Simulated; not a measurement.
# Run report: BaTiO₃, band-structure calculation (part 2 of 2)

The same run, continued: BaTiO₃ (5 atoms in the cell); DFT, r2SCAN with spin-orbit coupling, plane waves, PAW; cutoff 500 eV, 6×6×6 k-mesh, fixed occupations. The structure was built on a prototype by a generator; it need not be a known phase. The geometry comes from this level: r2SCAN (a point of a series of strains).

Geometry of the input (Å; fractional positions):
```
3.9941  0.0000  0.0000
0.0000  3.9941  0.0000
0.0000  0.0000  3.9941
Ba 0.0000  0.0000  0.0000
Ti 0.5000  0.5000  0.5000
O  0.5000  0.5000  0.0000
O  0.5000  0.0000  0.5000
O  0.0000  0.5000  0.5000
```

### File rho_z.tsv
```
# z_ang	rho[e/angstrom^3]	m_x[e/angstrom^3]	m_y[e/angstrom^3]	m_z[e/angstrom^3]	m_norm[e/angstrom^3]
# format = dft-planar-average/11
# lattice	3.994096520	0.000000000	0.000000000
# lattice	0.000000000	3.994096520	0.000000000
# lattice	0.000000000	0.000000000	3.994096520
# sites	5
# site	56	0.000000000	0.000000000	0.000000000
# site	22	1.997048260	1.997048260	1.997048260
# site	8	1.997048260	1.997048260	0.000000000
# site	8	1.997048260	0.000000000	1.997048260
# site	8	0.000000000	1.997048260	1.997048260
0.000000	7.494662e-1	0.000000e0	0.000000e0	0.000000e0	0.000000e0
0.133137	7.230706e-1	0.000000e0	0.000000e0	0.000000e0	0.000000e0
0.266273	6.510163e-1	0.000000e0	0.000000e0	0.000000e0	0.000000e0
0.399410	5.527553e-1	0.000000e0	0.000000e0	0.000000e0	0.000000e0
0.532546	4.505953e-1	0.000000e0	0.000000e0	0.000000e0	0.000000e0
0.665683	3.593155e-1	0.000000e0	0.000000e0	0.000000e0	0.000000e0
0.798819	2.847028e-1	0.000000e0	0.000000e0	0.000000e0	0.000000e0
0.931956	2.349021e-1	0.000000e0	0.000000e0	0.000000e0	0.000000e0
1.065092	2.209155e-1	0.000000e0	0.000000e0	0.000000e0	0.000000e0
1.198229	2.581551e-1	0.000000e0	0.000000e0	0.000000e0	0.000000e0
1.331366	3.715146e-1	0.000000e0	0.000000e0	0.000000e0	0.000000e0
1.464502	5.859560e-1	0.000000e0	0.000000e0	0.000000e0	0.000000e0
1.597639	8.930870e-1	0.000000e0	0.000000e0	0.000000e0	0.000000e0
1.730775	1.219502e0	0.000000e0	0.000000e0	0.000000e0	0.000000e0
1.863912	1.461751e0	0.000000e0	0.000000e0	0.000000e0	0.000000e0
1.997048	1.549318e0	0.000000e0	0.000000e0	0.000000e0	0.000000e0
2.130185	1.461751e0	0.000000e0	0.000000e0	0.000000e0	0.000000e0
2.263321	1.219502e0	0.000000e0	0.000000e0	0.000000e0	0.000000e0
2.396458	8.930870e-1	0.000000e0	0.000000e0	0.000000e0	0.000000e0
2.529594	5.859560e-1	0.000000e0	0.000000e0	0.000000e0	0.000000e0
2.662731	3.715146e-1	0.000000e0	0.000000e0	0.000000e0	0.000000e0
2.795868	2.581551e-1	0.000000e0	0.000000e0	0.000000e0	0.000000e0
2.929004	2.209155e-1	0.000000e0	0.000000e0	0.000000e0	0.000000e0
3.062141	2.349021e-1	0.000000e0	0.000000e0	0.000000e0	0.000000e0
3.195277	2.847028e-1	0.000000e0	0.000000e0	0.000000e0	0.000000e0
3.328414	3.593155e-1	0.000000e0	0.000000e0	0.000000e0	0.000000e0
3.461550	4.505953e-1	0.000000e0	0.000000e0	0.000000e0	0.000000e0
3.594687	5.527553e-1	0.000000e0	0.000000e0	0.000000e0	0.000000e0
3.727823	6.510163e-1	0.000000e0	0.000000e0	0.000000e0	0.000000e0
3.860960	7.230706e-1	0.000000e0	0.000000e0	0.000000e0	0.000000e0
```

### File v_z.tsv
```
# z_ang	v_es[eV]	v_tot[eV]	b_x[eV]	b_y[eV]	b_z[eV]
# format = dft-planar-average/11
# xc	r2scan
# density_cutoff_ev	2000
# datasets	Ba=:simpson_from_first_knot:soft:shift=0	Ti=:simpson_from_first_knot:soft:shift=0	O=:simpson_from_first_knot:soft:shift=0
# lattice	3.994096520	0.000000000	0.000000000
# lattice	0.000000000	3.994096520	0.000000000
# lattice	0.000000000	0.000000000	3.994096520
# sites	5
# site	56	0.000000000	0.000000000	0.000000000
# site	22	1.997048260	1.997048260	1.997048260
# site	8	1.997048260	1.997048260	0.000000000
# site	8	1.997048260	0.000000000	1.997048260
# site	8	0.000000000	1.997048260	1.997048260
0.000000	1.052837e0	-1.239239e1	0.000000e0	0.000000e0	0.000000e0
0.133137	1.429966e0	-1.189819e1	0.000000e0	0.000000e0	0.000000e0
0.266273	2.478669e0	-1.052182e1	0.000000e0	0.000000e0	0.000000e0
0.399410	4.028503e0	-8.355409e0	0.000000e0	0.000000e0	0.000000e0
0.532546	5.895792e0	-5.683640e0	0.000000e0	0.000000e0	0.000000e0
0.665683	7.799114e0	-2.859587e0	0.000000e0	0.000000e0	0.000000e0
0.798819	9.208499e0	-5.406965e-1	0.000000e0	0.000000e0	0.000000e0
0.931956	1.019169e1	9.970130e-1	0.000000e0	0.000000e0	0.000000e0
1.065092	1.063493e1	1.463375e0	0.000000e0	0.000000e0	0.000000e0
1.198229	1.035391e1	7.439031e-1	0.000000e0	0.000000e0	0.000000e0
1.331366	9.095335e0	-1.406002e0	0.000000e0	0.000000e0	0.000000e0
1.464502	6.693602e0	-5.173421e0	0.000000e0	0.000000e0	0.000000e0
1.597639	4.148309e0	-9.080095e0	0.000000e0	0.000000e0	0.000000e0
1.730775	1.999373e0	-1.219960e1	0.000000e0	0.000000e0	0.000000e0
1.863912	5.107488e-1	-1.419105e1	0.000000e0	0.000000e0	0.000000e0
1.997048	-2.566672e-2	-1.485242e1	0.000000e0	0.000000e0	0.000000e0
2.130185	5.107488e-1	-1.419105e1	0.000000e0	0.000000e0	0.000000e0
2.263321	1.999373e0	-1.219960e1	0.000000e0	0.000000e0	0.000000e0
2.396458	4.148309e0	-9.080095e0	0.000000e0	0.000000e0	0.000000e0
2.529594	6.693602e0	-5.173421e0	0.000000e0	0.000000e0	0.000000e0
2.662731	9.095335e0	-1.406002e0	0.000000e0	0.000000e0	0.000000e0
2.795868	1.035391e1	7.439031e-1	0.000000e0	0.000000e0	0.000000e0
2.929004	1.063493e1	1.463375e0	0.000000e0	0.000000e0	0.000000e0
3.062141	1.019169e1	9.970130e-1	0.000000e0	0.000000e0	0.000000e0
3.195277	9.208499e0	-5.406965e-1	0.000000e0	0.000000e0	0.000000e0
3.328414	7.799114e0	-2.859587e0	0.000000e0	0.000000e0	0.000000e0
3.461550	5.895792e0	-5.683640e0	0.000000e0	0.000000e0	0.000000e0
3.594687	4.028503e0	-8.355409e0	0.000000e0	0.000000e0	0.000000e0
3.727823	2.478669e0	-1.052182e1	0.000000e0	0.000000e0	0.000000e0
3.860960	1.429966e0	-1.189819e1	0.000000e0	0.000000e0	0.000000e0
```

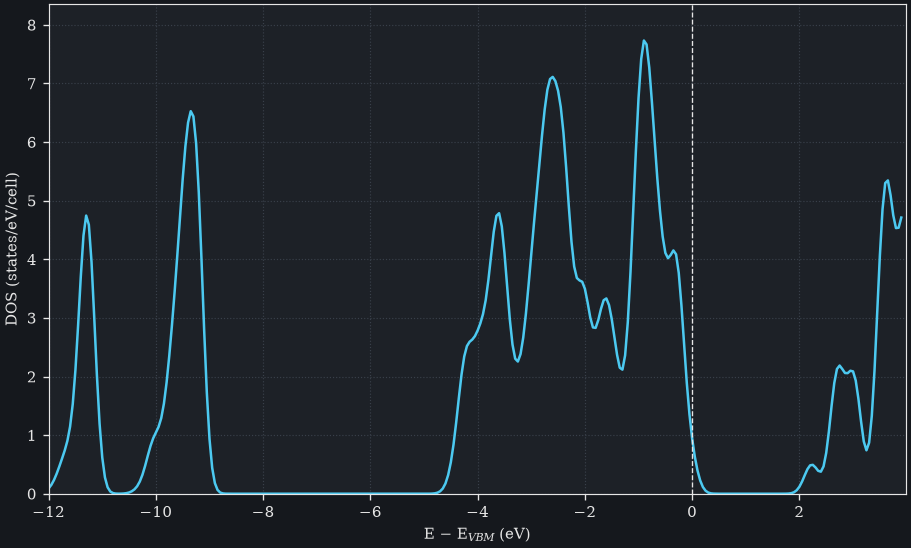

Density of states (the curve is built from the levels of the k mesh with Gaussians 0.3 eV wide, which also blur the band edges), with energies from the valence-band top. There is a gap of 2.16 eV on the k-point mesh. Small ripples come from the finite k-point mesh.

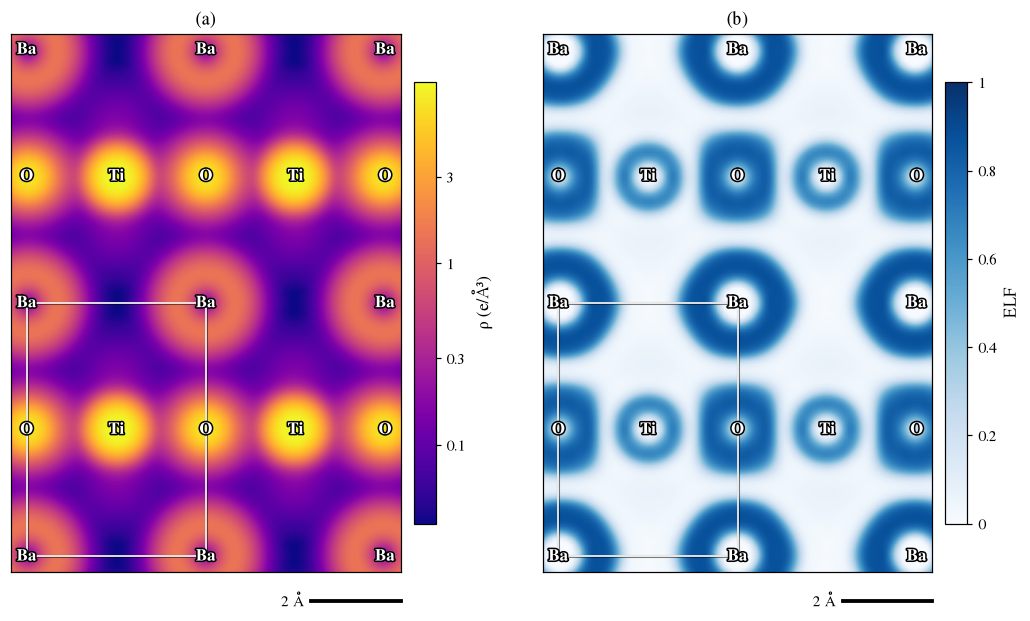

(a) valence charge density (pseudo); (b) electron localisation function on the (101̄) plane of the conventional cell. The section cuts through Ba, Ti and O sites. Ti–O (2.00 Å): ρ is about 0.63 e/Å³ halfway; the ELF is about 0.20 at the midpoint. Ba–O (2.82 Å): the density is about 0.19 e/Å³ at the midpoint; the ELF is about 0.10 at the midpoint, which marks a contact without a shared pair. Away from the nuclei the density in this plane falls to 0.04 e/Å³ at its lowest. The strong features right at Ba and Ti lie inside the PAW spheres (semicore, d or f shells) and say nothing about bonding. In a PAW calculation such maps are meaningful between the atoms, not at the nuclei.

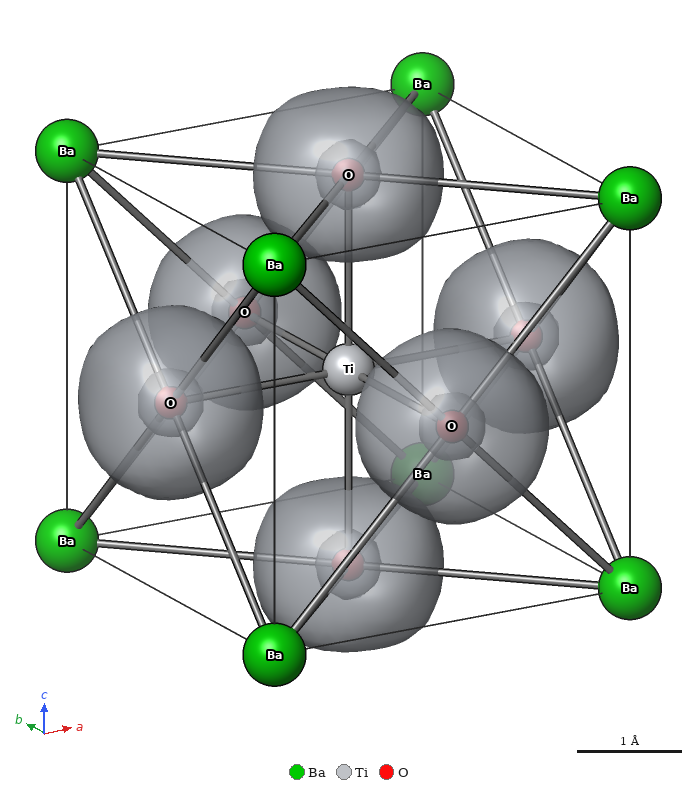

Isosurface of the ELF at 0.65 (grey), seen at an oblique angle. Only the valence region is drawn (cores and ρ < 0.01 e/Å³ removed). Sticks mark near contacts. The outline is the cell set on symmetry axes. Along the contacts the grid gives the following. Ti–O (2.00 Å): the ELF is about 0.20 at the midpoint.

### Summary

```json
{"quantity": "outcome", "value": "converged"}
{"quantity": "space group (tolerance 0.01 Å)", "value": "Pm-3m (221)"}
{"quantity": "electrons treated", "value": "40"}
{"quantity": "free energy", "value": "−10169.5106 eV"}
{"quantity": "Fermi energy", "value": "10.086 eV"}
{"quantity": "gap on the k-point mesh", "value": "2.16 eV"}
{"quantity": "net moment of the cell", "value": "0.00 μB"}
{"quantity": "integrated absolute moment", "value": "0.00 μB"}
{"quantity": "pressure", "value": "−0.01 GPa"}
{"quantity": "largest force (length of the vector)", "value": "under 0.001 eV/Å"}
{"quantity": "wall time", "value": "32 s (CPU time 43 s)"}
{"quantity": "peak memory", "value": "1.3 GiB"}
```

Hardware used: one NVIDIA H100 GPU, with 2 threads of AMD EPYC 7R13 (Zen 3). The host was shared, and the program was a development build.
